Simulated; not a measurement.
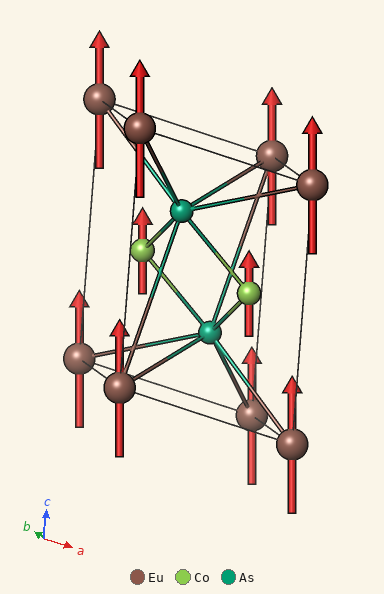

Ball-and-stick representation of a periodic structure, projected slightly off an axis. The parallelepiped is the cell (the run's own, in a reduced setting). Arrows are the site magnetic moments above 0.25 μB (those induced on non-metal atoms are left out); longer means larger, and red and blue are up and down (without spin-orbit coupling the axis itself is arbitrary).

This is the state reached for EuCo₂As₂. Method used: DFT PBE+U, scalar-relativistic, plane waves, PAW. It ran with plane waves up to 420 eV, k-points about 0.23 Å⁻¹ apart, Gaussian smearing of 0.05 eV, U_eff = 6.00 eV on Eu f, collinear spins.

> How are the moments ordered?

Ferromagnetic (within this cell). Site moments: 1 Eu +6.9 μB and 2 Co +0.6 μB. The net spin moment of the whole cell is 8.3 μB.

The structure comes from a structure type known for this compound. It was relaxed at fixed volume with DFT PBE+U, scalar-relativistic, plane waves, PAW.

The PBE+U fixed-volume relaxation behind this (5 atoms in its input) took 1.8 min on 4 threads of Arm Neoverse V2, with a peak memory of 1.3 GiB. The host was shared, and the program was a development build.
